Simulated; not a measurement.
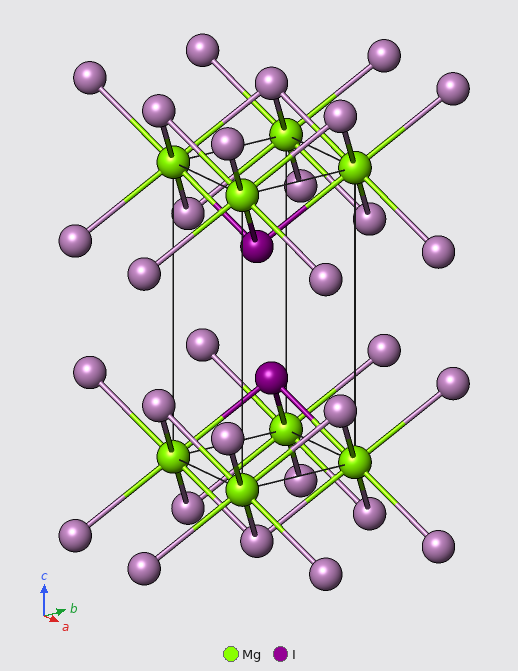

An orthographic ball-and-stick view of the structure, slightly off an axis. The unit cell is drawn as a box. The bonded neighbours beyond the faces are included, in fainter colours.

MgI$_{2}$, a = 4.158 Å, b = 4.112 Å, c = 6.873 Å, α = 90.00°, β = 90.00°, γ = 118.92°. Strictly the space group is P-1 (No. 2, within 0.01 Å). It is a distorted form of a primitive hexagonal structure, space group P-3m1 (No. 164) within 0.25 Å: cadmium iodide (CdI₂, 1T) type. Its origin is a structure type filled with these elements by a generator (whether the compound takes this form wasn't checked). The cell was then strained or its atoms displaced on purpose. The program was used for an electronic-structure calculation on it.

This one geometry was computed with an electronic-structure code (DFT, plane waves, PAW) at three levels of theory: HSE06, r2SCAN and PBE.

Q: How does the band gap change with the level of theory?

A: PBE: a gap of 3.42 eV, indirect; r2SCAN: a gap of 4.03 eV, indirect; HSE06: a gap of 4.37 eV, indirect.

Q: Collect the results in a table.

A:
| level | cutoff (eV) | k-mesh of the run's cell | gap (eV) | pressure (GPa) |
| --- | --- | --- | --- | --- |
| HSE06 | 420 | 6×6×4 | 4.37 | 0.4 |
| r2SCAN | 500 | 12×12×4 | 4.03 | 0.6 |
| PBE | 420 | 12×12×4 | 3.42 | 1.1 |

Gaps are taken on the k-mesh or band path of each run.

Wall times with 3 atoms in the input: PBE single point, 12 s; r2SCAN single point, 26 s; HSE06 single point, 2.1 min. They ran on 4 threads of Arm Neoverse V2. Launch command: `dft run input.yaml --threads 4 --pin off --max-ram 4608MiB --backend cpu --events-out ev --progress --plain --runs-dir out`. Each time covers all that its run computed. The hosts were shared with other jobs. The program was a development build.
